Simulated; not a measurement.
# Single-point calculation, with input and output: PrTe

- system: PrTe (Fm-3m, 4 atoms in the cell)
- method: DFT PBEsol+U+J, scalar-relativistic, plane waves, PAW, U = 4 eV, J = 0.7 eV on Pr atom 1 f; U = 4 eV, J = 0.7 eV on Pr atom 3 f

The structure was built on a prototype by a generator; it need not be a known phase. The run did not end well. It belongs to a series of runs on one base structure; here: random orbitals: pairs, low filling. Figures and captions count atoms from 1; the log counts them from 0 in places.

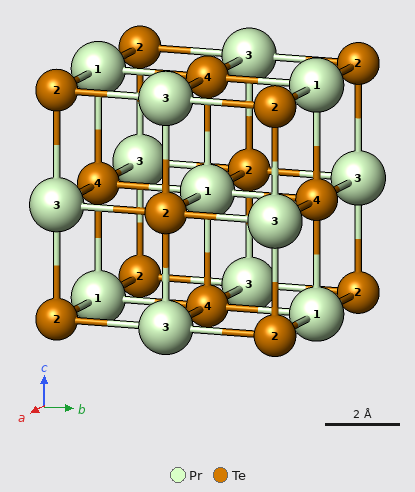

Figure 1. The input geometry (ball-and-stick view of the cell 2 times as large as that of the calculation, set on its symmetry axes, seen slightly off an axis; atoms are numbered from 1 in the order of the input).

## Input file
```yaml
crystal:
  lattice:
    - [0.0, 3.15860083, 3.15860083]
    - [6.31720166, 3.15860083, 3.15860083]
    - [6.31720166, 6.31720166, 0.0]
  atoms:
    - { symbol: Pr, position: [0.5, 0.5, 0.0], spin: 0.3 }
    - { symbol: Te, position: [0.0, 0.0, 0.0] }
    - { symbol: Pr, position: [0.5, 0.5, 0.5], spin: -0.3 }
    - { symbol: Te, position: [0.0, 0.0, 0.5] }
basis:
  ecutwfc: 420
  ecutrho_ratio: 4
kpoints:
  mp_grid: { grid: [5, 5, 5] }
hamiltonian:
  xc: pbesol
  hubbard:
    sites:
      - { site: 0, l: f, u: 4.0, j: 0.7, starting_ns: [{ spin: up, occupation_matrix: s0up }, { spin: down, occupation_matrix: s0down }] }
      - { site: 2, l: f, u: 4.0, j: 0.7, starting_ns: [{ spin: up, occupation_matrix: s2up }, { spin: down, occupation_matrix: s2down }] }
    occupation_matrices:
      s0up:
        matrix:
          - [0.73413, 0.0, 0.41042, 0.0, 0.0, 0.0, 0.0]
          - [0.0, 0.02, 0.0, 0.0, 0.0, 0.0, 0.0]
          - [0.41042, 0.0, 0.25587, 0.0, 0.0, 0.0, 0.0]
          - [0.0, 0.0, 0.0, 0.02, 0.0, 0.0, 0.0]
          - [0.0, 0.0, 0.0, 0.0, 0.02, 0.0, 0.0]
          - [0.0, 0.0, 0.0, 0.0, 0.0, 0.02, 0.0]
          - [0.0, 0.0, 0.0, 0.0, 0.0, 0.0, 0.02]
      s0down:
        matrix:
          - [0.02, 0.0, 0.0, 0.0, 0.0, 0.0, 0.0]
          - [0.0, 0.02, 0.0, 0.0, 0.0, 0.0, 0.0]
          - [0.0, 0.0, 0.02, 0.0, 0.0, 0.0, 0.0]
          - [0.0, 0.0, 0.0, 0.02, 0.0, 0.0, 0.0]
          - [0.0, 0.0, 0.0, 0.0, 0.02, 0.0, 0.0]
          - [0.0, 0.0, 0.0, 0.0, 0.0, 0.02, 0.0]
          - [0.0, 0.0, 0.0, 0.0, 0.0, 0.0, 0.97]
      s2up:
        matrix:
          - [0.25587, 0.0, 0.0, 0.0, 0.0, 0.41042, 0.0]
          - [0.0, 0.02, 0.0, 0.0, 0.0, 0.0, 0.0]
          - [0.0, 0.0, 0.02, 0.0, 0.0, 0.0, 0.0]
          - [0.0, 0.0, 0.0, 0.02, 0.0, 0.0, 0.0]
          - [0.0, 0.0, 0.0, 0.0, 0.02, 0.0, 0.0]
          - [0.41042, 0.0, 0.0, 0.0, 0.0, 0.73413, 0.0]
          - [0.0, 0.0, 0.0, 0.0, 0.0, 0.0, 0.02]
      s2down:
        matrix:
          - [0.02, 0.0, 0.0, 0.0, 0.0, 0.0, 0.0]
          - [0.0, 0.25587, 0.0, 0.0, 0.0, -0.41042, 0.0]
          - [0.0, 0.0, 0.02, 0.0, 0.0, 0.0, 0.0]
          - [0.0, 0.0, 0.0, 0.02, 0.0, 0.0, 0.0]
          - [0.0, 0.0, 0.0, 0.0, 0.02, 0.0, 0.0]
          - [0.0, -0.41042, 0.0, 0.0, 0.0, 0.73413, 0.0]
          - [0.0, 0.0, 0.0, 0.0, 0.0, 0.0, 0.02]
    ns_hold: { iters: 5 }
scf:
  occupations: { method: gaussian, width: 0.05 }
  lower_state_search: "off"
  max_iter: 150
output:
  forces: true
  stress: true
  eigenvalues: true
  populations: true
  hubbard: { sites: [{ site: 0, l: f }, { site: 2, l: f }] }
magnetization:
  spin_polarized: true
```

Launch command:
```bash
dft run input.yaml --threads 4 --pin off --max-ram 6144MiB --backend cpu --events-out ev --progress --plain --runs-dir out
```

## Log
```
Warning: crystal.symmetry: narrowed to the stabiliser of the occupation matrices — unitary ops 16 → 2, anti-unitary 16 → 0; lowered by the specified shells (site 0, l: f), (site 2, l: f); largest admitted image defect 4.4e-16, smallest excluded 8.0e-1 — at a splitting's scale: the group the occupation matrices' own texture admits
Pr: projections on atomic orbitals take those of the free atom [Kr 4d10] 4f3 5s2 5p6 5d0 6s2, of charge +0.00 (hamiltonian.pseudopotentials.projection_atoms); the dataset's partial waves leave at most 1.4e-3 of an orbital's norm unspanned inside its sphere
Te: projections on atomic orbitals take those of the free atom [Kr] 4d10 5s2 5p4, of charge +0.00 (hamiltonian.pseudopotentials.projection_atoms); the dataset's partial waves leave at most 7.8e-6 of an orbital's norm unspanned inside its sphere
band count auto-derived: 46, from the close of a first SCF at 36 (N_el = 58.0; filled up to band 29; 36 by the electrons, moments and atoms)
Engine: dft, aarch64-unknown-linux-gnu
Pseudopotentials: kind: paw
Pseudopotential: Pr, paw, valence charge 13, recommended cutoff 420 eV (normal), Pr.paw
Pseudopotential: Te, paw, valence charge 16, recommended cutoff 420 eV (normal), Te.paw
Functional definition: PBEsol
  exchange = pbesol_x
  correlation = pbesol_c
Crystal: 4 atoms, lattice volume = 126.050 Å³
Basis set: ecut = 420 eV, 2477 PW (Γ), exchange–correlation on 60×108×120 points (8 copies of the dense FFT grid, shifted against one another)
Bands: 36, of which v1, the nominal top of the filled ones, is band 29 counted from 1 (28 counted from 0)
Symmetry: 2 space group operations
k-points: 63 of 125
Non-local potential: Pr, projectors of the file, l = 0: 3, l = 1: 2, l = 2: 2, l = 3: 3
Non-local potential: Te, projectors of the file, l = 0: 2, l = 1: 2, l = 2: 2, l = 3: 2
PAW form: soft (Blöchl's): semilocal exchange-correlation on the pseudo side does not see the compensation charge
PAW frozen core: Pr, regenerated for the run's functional, and the local potential with it (the file was generated under x = pbe(κ = 0.804, μ = 0.2195149727645171), c = pbe(β = 0.06672455060314922))
PAW frozen core: Te, regenerated for the run's functional, and the local potential with it (the file was generated under x = pbe(κ = 0.804, μ = 0.2195149727645171), c = pbe(β = 0.06672455060314922))
PAW one-centre angular grid: Pr, 590 points (default); XC on 64 Gauss nodes
PAW one-centre angular grid: Te, 590 points (default); XC on 64 Gauss nodes
Initial density: superposition of atomic densities (chi_scale 0.1, normalization cell, long waves kept (reshape's long-wave potential 0.00 eV rms))
Starting moments: Σ|m| = 0.6 μB on 2 of 4 sites
Initial wavefunctions: pseudopotential atomic-orbital guess
Functional: x = pbesol(κ = 0.804, μ = 0.12345679012345678), c = pbesol(β = 0.046)
SCF iter   1: F=—  HF=-27492.542112 eV  |F-HF|=—  |Δ(HF+E_count)|=         —  Δρ=8.25e-2 (↑7.84e-2 ↓8.25e-2)  dr2=4.18e1  dr2_m=8.40e-1  M=-0.143 μB ∫|m|=1.361 μB  β_m=0.30  ethr=3.10e-3  ⟨swp⟩=5.3  Hψ=16093  notcnv=0
preconditioner: auto → Kerker (q_TF=auto, 2.397 Å⁻¹)  [metal: Δε(μ)=0.001 eV  Ē_g=8.858 eV  σ=0.050 eV  W_gap=0.01  n_scr=28 (ndim 8)  ℏωp=19.3 eV  f_vac=0.000  D(μ)=18.74/eV (n_scr^D=318)]
spin=Collinear: Kerker preconditioning applied to the charge; magnetization (m = ρ↑ − ρ↓) channel mixes plain (no charge-response kernel on spin).
SCF iter   2: F=—  HF=-27495.605776 eV  |F-HF|=—  |Δ(HF+E_count)|=    3.06e0  Δρ=1.60e-1 (↑1.60e-1 ↓1.48e-1)  dr2=1.74e2  dr2_m=4.55e-1  M=0.324 μB ∫|m|=0.941 μB  β_m=0.30  ethr=3.10e-3  ⟨swp⟩=6.5  Hψ=12461  notcnv=0  defer=81
SCF iter   3: F=—  HF=-27490.836267 eV  |F-HF|=—  |Δ(HF+E_count)|=    4.77e0  Δρ=3.56e-2 (↑3.44e-2 ↓3.56e-2)  dr2=2.89e0  dr2_m=3.89e-1  M=-0.005 μB ∫|m|=1.449 μB  β_m=0.30  ethr=3.10e-3  ⟨swp⟩=6.7  Hψ=13123  notcnv=0  defer=234
SCF iter   4: F=—  HF=-27490.090214 eV  |F-HF|=—  |Δ(HF+E_count)|=   7.46e-1  Δρ=2.40e-2 (↑2.34e-2 ↓2.40e-2)  dr2=1.55e0  dr2_m=2.26e-1  M=-0.008 μB ∫|m|=1.486 μB  β_m=0.30  ethr=3.10e-3  ⟨swp⟩=4.2  Hψ=7743  notcnv=0  defer=244
SCF iter   5: F=—  HF=-27489.751408 eV  |F-HF|=—  |Δ(HF+E_count)|=   3.39e-1  Δρ=4.88e-2 (↑4.88e-2 ↓1.05e-2)  dr2=3.13e0  dr2_m=8.18e-1  M=0.738 μB ∫|m|=1.898 μB  β_m=0.30  ethr=2.67e-3  ⟨swp⟩=4.7  Hψ=12559  notcnv=0  defer=185
SCF iter   6: F=—  HF=-27489.684453 eV  |F-HF|=—  |Δ(HF+E_count)|=   6.70e-2  Δρ=1.39e-2 (↑1.39e-2 ↓9.75e-3)  dr2=4.05e-1  dr2_m=8.64e-2  M=0.252 μB ∫|m|=1.618 μB  β_m=0.30  ethr=2.67e-3  ⟨swp⟩=5.8  Hψ=10849  notcnv=0  defer=131
Mixer restart at iter 6: flushing history
SCF iter   7: F=—  HF=-27489.990368 eV  |F-HF|=—  |Δ(HF+E_count)|=         —  Δρ=1.57e-2 (↑1.57e-2 ↓8.86e-3)  dr2=5.84e-1  dr2_m=5.63e-2  M=0.146 μB ∫|m|=1.563 μB  β_m=0.30  ethr=6.99e-4  ⟨swp⟩=7.0  Hψ=11536  notcnv=0  defer=240
SCF iter   8: F=—  HF=-27490.080709 eV  |F-HF|=—  |Δ(HF+E_count)|=   9.03e-2  Δρ=2.02e-2 (↑2.02e-2 ↓6.08e-3)  dr2=5.76e-1  dr2_m=1.59e-1  M=0.473 μB ∫|m|=1.788 μB  β_m=0.30  ethr=6.99e-4  ⟨swp⟩=5.8  Hψ=12205  notcnv=0  defer=224
SCF iter   9: F=—  HF=-27490.244896 eV  |F-HF|=—  |Δ(HF+E_count)|=   1.64e-1  Δρ=2.19e-2 (↑2.19e-2 ↓4.89e-3)  dr2=6.64e-1  dr2_m=1.71e-1  M=0.576 μB ∫|m|=1.893 μB  β_m=0.30  ethr=6.99e-4  ⟨swp⟩=5.5  Hψ=8705  notcnv=0  defer=201
SCF iter  10: F=—  HF=-27490.520614 eV  |F-HF|=—  |Δ(HF+E_count)|=   2.76e-1  Δρ=3.83e-2 (↑3.83e-2 ↓6.42e-3)  dr2=3.14e0  dr2_m=3.68e-1  M=0.553 μB ∫|m|=1.765 μB  β_m=0.30  ethr=6.99e-4  ⟨swp⟩=6.0  Hψ=13539  notcnv=0  defer=227
SCF iter  11: F=—  HF=-27490.368966 eV  |F-HF|=—  |Δ(HF+E_count)|=   1.52e-1  Δρ=9.91e-3 (↑9.91e-3 ↓4.19e-3)  dr2=1.90e-1  dr2_m=2.84e-2  M=0.568 μB ∫|m|=1.772 μB  β_m=1.00  ethr=6.99e-4  ⟨swp⟩=5.5  Hψ=10062  notcnv=0  defer=186
SCF iter  12: F=—  HF=-27490.425723 eV  |F-HF|=—  |Δ(HF+E_count)|=   5.68e-2  Δρ=1.59e-2 (↑1.59e-2 ↓4.34e-3)  dr2=2.94e-1  dr2_m=9.75e-2  M=0.596 μB ∫|m|=1.885 μB  β_m=0.30  ethr=3.27e-4  ⟨swp⟩=5.1  Hψ=7519  notcnv=0  defer=177
SCF iter  13: F=—  HF=-27490.529095 eV  |F-HF|=—  |Δ(HF+E_count)|=   1.03e-1  Δρ=2.47e-2 (↑2.47e-2 ↓1.47e-3)  dr2=1.03e0  dr2_m=1.89e-1  M=0.634 μB ∫|m|=2.002 μB  β_m=0.30  ethr=3.27e-4  ⟨swp⟩=7.0  Hψ=10375  notcnv=0  defer=176
SCF iter  14: F=—  HF=-27490.712913 eV  |F-HF|=—  |Δ(HF+E_count)|=   1.84e-1  Δρ=4.00e-2 (↑4.00e-2 ↓3.03e-3)  dr2=2.96e0  dr2_m=4.30e-1  M=0.974 μB ∫|m|=2.270 μB  β_m=0.30  ethr=3.27e-4  ⟨swp⟩=4.5  Hψ=6978  notcnv=0  defer=199
SCF iter  15: F=—  HF=-27490.998340 eV  |F-HF|=—  |Δ(HF+E_count)|=   2.85e-1  Δρ=3.97e-2 (↑3.97e-2 ↓6.25e-3)  dr2=3.46e0  dr2_m=3.45e-1  M=1.042 μB ∫|m|=2.337 μB  β_m=0.30  ethr=3.27e-4  ⟨swp⟩=4.3  Hψ=6196  notcnv=0  defer=216
SCF iter  16: F=—  HF=-27491.282605 eV  |F-HF|=—  |Δ(HF+E_count)|=   2.84e-1  Δρ=3.86e-2 (↑3.86e-2 ↓9.89e-3)  dr2=3.82e0  dr2_m=2.54e-1  M=1.058 μB ∫|m|=2.349 μB  β_m=0.30  ethr=3.27e-4  ⟨swp⟩=4.7  Hψ=6774  notcnv=0  defer=207
SCF iter  17: F=—  HF=-27491.231518 eV  |F-HF|=—  |Δ(HF+E_count)|=   5.11e-2  Δρ=3.38e-2 (↑3.38e-2 ↓1.11e-2)  dr2=3.36e0  dr2_m=1.69e-1  M=1.056 μB ∫|m|=2.356 μB  β_m=0.30  ethr=3.27e-4  ⟨swp⟩=5.4  Hψ=9856  notcnv=0  defer=222
Mixer restart at iter 17: flushing history
spin-set hold released at iteration 17 (site moments' squared step at or under half its running peak, from the soft ceiling on): the magnetisation degrees of freedom join the quasi-Newton model from the next iteration; the mixer history was flushed
SCF iter  18: F=—  HF=-27490.666214 eV  |F-HF|=—  |Δ(HF+E_count)|=   5.65e-1  Δρ=1.64e-2 (↑1.64e-2 ↓4.60e-3)  dr2=7.28e-1  dr2_m=5.52e-2  M=1.014 μB ∫|m|=2.326 μB  β_m=0.41  ethr=3.27e-4  ⟨swp⟩=7.7  Hψ=12144  notcnv=0  defer=224
SCF iter  19: F=—  HF=-27490.695700 eV  |F-HF|=—  |Δ(HF+E_count)|=   2.95e-2  Δρ=4.42e-2 (↑4.42e-2 ↓2.73e-2)  dr2=6.41e0  dr2_m=5.21e-1  M=1.667 μB ∫|m|=2.403 μB  β_m=0.70  ethr=3.27e-4  ⟨swp⟩=5.2  Hψ=10356  notcnv=0  defer=253  recentre
SCF iter  20: F=—  HF=-27490.646764 eV  |F-HF|=—  |Δ(HF+E_count)|=   4.89e-2  Δρ=1.01e-2 (↑1.01e-2 ↓2.24e-3)  dr2=2.59e-1  dr2_m=2.52e-2  M=1.115 μB ∫|m|=2.357 μB  β_m=0.71  ethr=3.27e-4  ⟨swp⟩=6.5  Hψ=10962  notcnv=0  defer=217
SCF iter  21: F=—  HF=-27490.699908 eV  |F-HF|=—  |Δ(HF+E_count)|=   5.31e-2  Δρ=1.95e-2 (↑1.53e-2 ↓1.95e-2)  dr2=8.42e-1  dr2_m=2.15e-1  M=1.782 μB ∫|m|=2.602 μB  β_m=0.55  ethr=3.27e-4  ⟨swp⟩=4.5  Hψ=7064  notcnv=0  defer=201  recentre
SCF iter  22: F=—  HF=-27490.698154 eV  |F-HF|=—  |Δ(HF+E_count)|=   1.75e-3  Δρ=2.07e-2 (↑1.83e-2 ↓2.07e-2)  dr2=1.05e0  dr2_m=2.63e-1  M=1.829 μB ∫|m|=2.626 μB  β_m=0.89  ethr=3.27e-4  ⟨swp⟩=2.3  Hψ=5568  notcnv=0  defer=212
SCF iter  23: F=—  HF=-27490.662035 eV  |F-HF|=—  |Δ(HF+E_count)|=   3.61e-2  Δρ=6.38e-3 (↑6.38e-3 ↓5.46e-3)  dr2=6.95e-3  dr2_m=3.78e-2  M=1.298 μB ∫|m|=2.401 μB  β_m=0.95  ethr=3.27e-4  ⟨swp⟩=2.5  Hψ=5237  notcnv=0  defer=212
SCF iter  24: F=—  HF=-27490.678718 eV  |F-HF|=—  |Δ(HF+E_count)|=   1.67e-2  Δρ=9.20e-3 (↑9.20e-3 ↓4.52e-3)  dr2=4.79e-2  dr2_m=4.79e-2  M=1.330 μB ∫|m|=2.390 μB  β_m=0.72  ethr=1.20e-5  ⟨swp⟩=4.7  Hψ=9154  notcnv=0  defer=202
SCF iter  25: F=—  HF=-27491.014714 eV  |F-HF|=—  |Δ(HF+E_count)|=   3.36e-1  Δρ=6.05e-2 (↑6.05e-2 ↓4.34e-2)  dr2=1.08e1  dr2_m=1.48e0  M=2.495 μB ∫|m|=3.042 μB  β_m=0.59  ethr=1.20e-5  ⟨swp⟩=4.8  Hψ=9606  notcnv=0  defer=192  recentre
SCF iter  26: F=—  HF=-27490.731466 eV  |F-HF|=—  |Δ(HF+E_count)|=   2.83e-1  Δρ=3.74e-2 (↑3.74e-2 ↓2.24e-2)  dr2=3.64e0  dr2_m=5.10e-1  M=1.839 μB ∫|m|=2.583 μB  β_m=0.30  ethr=1.20e-5  ⟨swp⟩=3.5  Hψ=8642  notcnv=0  defer=192
SCF iter  27: F=—  HF=-27490.687567 eV  |F-HF|=—  |Δ(HF+E_count)|=   4.39e-2  Δρ=8.10e-3 (↑8.10e-3 ↓7.57e-3)  dr2=1.03e-1  dr2_m=5.26e-2  M=1.395 μB ∫|m|=2.407 μB  β_m=0.43  ethr=1.20e-5  ⟨swp⟩=3.2  Hψ=8088  notcnv=0  defer=193
[... 95 lines of further cycles ...]
SCF iter 123: F=—  HF=-27490.764160 eV  |F-HF|=—  |Δ(HF+E_count)|=   2.65e-4  Δρ=2.06e-3 (↑2.06e-3 ↓2.13e-4)  dr2=7.62e-3  dr2_m=1.28e-3  M=0.603 μB ∫|m|=1.958 μB  β_m=0.47  ethr=5.74e-7  ⟨swp⟩=2.1  Hψ=5056  notcnv=0  defer=175
SCF iter 124: F=—  HF=-27490.764967 eV  |F-HF|=—  |Δ(HF+E_count)|=   8.07e-4  Δρ=4.60e-3 (↑4.60e-3 ↓2.31e-4)  dr2=3.84e-2  dr2_m=6.23e-3  M=0.609 μB ∫|m|=1.949 μB  β_m=0.09  ethr=5.74e-7  ⟨swp⟩=2.2  Hψ=5036  notcnv=0  defer=176  recentre
SCF iter 125: F=—  HF=-27490.764405 eV  |F-HF|=—  |Δ(HF+E_count)|=   5.63e-4  Δρ=1.41e-3 (↑1.41e-3 ↓2.11e-4)  dr2=3.39e-3  dr2_m=6.49e-4  M=0.602 μB ∫|m|=1.961 μB  β_m=0.73  ethr=5.74e-7  ⟨swp⟩=2.4  Hψ=7353  notcnv=0  defer=172
SCF iter 126: F=—  HF=-27490.766665 eV  |F-HF|=—  |Δ(HF+E_count)|=   2.26e-3  Δρ=2.60e-3 (↑2.60e-3 ↓2.38e-4)  dr2=1.21e-2  dr2_m=2.02e-3  M=0.603 μB ∫|m|=1.954 μB  β_m=0.15  ethr=5.74e-7  ⟨swp⟩=3.7  Hψ=7403  notcnv=0  defer=172  recentre
SCF iter 127: F=—  HF=-27490.765408 eV  |F-HF|=—  |Δ(HF+E_count)|=   1.26e-3  Δρ=2.69e-3 (↑2.69e-3 ↓2.28e-4)  dr2=1.28e-2  dr2_m=2.18e-3  M=0.602 μB ∫|m|=1.955 μB  β_m=0.37  ethr=5.74e-7  ⟨swp⟩=3.1  Hψ=7245  notcnv=0  defer=172
SCF iter 128: F=—  HF=-27490.767302 eV  |F-HF|=—  |Δ(HF+E_count)|=   1.89e-3  Δρ=1.83e-3 (↑1.83e-3 ↓2.51e-4)  dr2=5.84e-3  dr2_m=1.05e-3  M=0.599 μB ∫|m|=1.955 μB  β_m=0.98  ethr=5.74e-7  ⟨swp⟩=3.4  Hψ=7964  notcnv=0  defer=171
SCF iter 129: F=—  HF=-27490.766771 eV  |F-HF|=—  |Δ(HF+E_count)|=   5.31e-4  Δρ=3.63e-4 (↑3.63e-4 ↓2.42e-4)  dr2=1.08e-4  dr2_m=7.68e-5  M=0.598 μB ∫|m|=1.962 μB  β_m=0.99  ethr=5.74e-7  ⟨swp⟩=2.8  Hψ=7742  notcnv=0  defer=171
SCF iter 130: F=—  HF=-27490.767654 eV  |F-HF|=—  |Δ(HF+E_count)|=   8.83e-4  Δρ=5.90e-4 (↑5.90e-4 ↓2.57e-4)  dr2=5.16e-4  dr2_m=1.44e-4  M=0.599 μB ∫|m|=1.958 μB  β_m=1.00  ethr=1.87e-7  ⟨swp⟩=3.2  Hψ=7286  notcnv=0  defer=171
SCF iter 131: F=—  HF=-27490.769095 eV  |F-HF|=—  |Δ(HF+E_count)|=   1.44e-3  Δρ=9.31e-4 (↑9.31e-4 ↓2.75e-4)  dr2=1.37e-3  dr2_m=3.13e-4  M=0.599 μB ∫|m|=1.955 μB  ethr=1.87e-7  ⟨swp⟩=14.1  Hψ=35739  notcnv=0
Mixer restart at iter 131: flushing history
iteration 131: the SCF's residuals had fallen too slowly under its mixing. It goes on by minimising its free energy, and can end on another state than longer mixing would; under `scf.algorithm: density_mixing` no SCF does so, but by `scf.convergence.dm_fallback`
SCF iter 132: F=—  HF=-27490.775737 eV  |F-HF|=—  |Δ(HF+E_count)|=   6.64e-3  Δρ=1.07e-3 (↑1.07e-3 ↓8.56e-4)  dr2=6.14e-3  dr2_m=1.84e-4  M=0.609 μB ∫|m|=1.960 μB  ethr=1.87e-7  ⟨swp⟩=10.2  Hψ=47060  notcnv=0
SCF iter 133: F=—  HF=-27490.877755 eV  |F-HF|=—  |Δ(HF+E_count)|=   1.02e-1  Δρ=2.96e-2 (↑2.96e-2 ↓1.92e-3)  dr2=1.90e0  dr2_m=2.32e-1  M=0.914 μB ∫|m|=2.168 μB  ethr=1.87e-7  ⟨swp⟩=12.5  Hψ=43424  notcnv=0
SCF iter 134: F=—  HF=-27490.822403 eV  |F-HF|=—  |Δ(HF+E_count)|=   5.54e-2  Δρ=3.31e-3 (↑3.31e-3 ↓3.57e-4)  dr2=2.96e-2  dr2_m=3.25e-3  M=0.601 μB ∫|m|=1.915 μB  ethr=1.87e-7  ⟨swp⟩=12.4  Hψ=37733  notcnv=0
SCF iter 135: F=—  HF=-27490.827010 eV  |F-HF|=—  |Δ(HF+E_count)|=   4.61e-3  Δρ=3.29e-4 (↑3.29e-4 ↓1.68e-4)  dr2=1.20e-4  dr2_m=4.43e-5  M=0.595 μB ∫|m|=1.913 μB  ethr=1.87e-7  ⟨swp⟩=11.4  Hψ=33666  notcnv=0
```

## Outcome

| quantity | value |
| --- | --- |
| outcome | stopped at the time limit |
| space group (tolerance 0.01 Å) | Fm-3m (225) |
| hardware | 4 threads of Arm Neoverse V1, 24 GiB of memory available, shared host |
| wall time | 3.9 min (CPU time 15 min) |
| peak memory | 1.7 GiB |

## What went wrong

The run was cut off by its time limit, so the output is incomplete. Warnings of the run: the occupation matrices lower the symmetry.
